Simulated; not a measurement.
System: SnS2, space group P-3m1, 3 atoms in the cell, 1T (CdI2) bulk type, hydrostatic strain +1.9%.

```yaml
crystal:
  lattice:
    - [3.72848, 0.00000, 0.00000]
    - [-1.86424, 3.22896, 0.00000]
    - [0.00000, 0.00000, 6.07207]
  atoms:
    - { symbol: Sn, position: [0.00000, 0.00000, 0.00000] }
    - { symbol: S, position: [0.33333, 0.66667, 0.23789] }
    - { symbol: S, position: [0.66667, 0.33333, 0.76211] }
```

DFT, r2SCAN, plane waves, PAW, no spin polarisation, 12×12×4 k mesh.

What will the density of states look like?

There is a gap; over the k points computed it is 1.73 eV (indirect; the smallest direct gap is 2.09 eV). Within the window shown, the tallest peak of the filled states lies 0.4 eV under the valence-band top, at about 5.3 states per eV and cell.

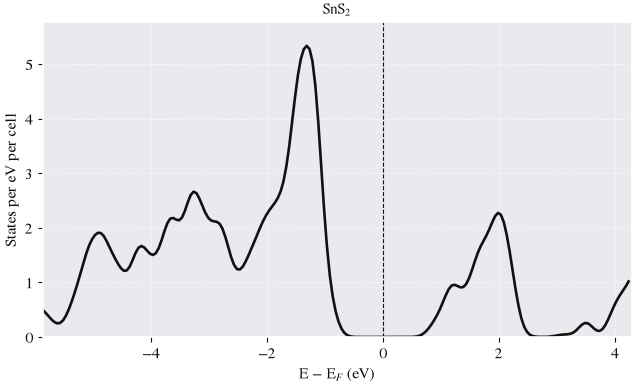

Density of states. Energies are counted from the Fermi level, put mid-gap where there is a gap. The curve is built from the levels of the k mesh with Gaussians 0.3 eV wide, which also blur the band edges.

Cost: the r2SCAN single point behind this (3 atoms in its input) took 3.1 s (wall time) on 4 threads (processor not recorded). The program was a development build.
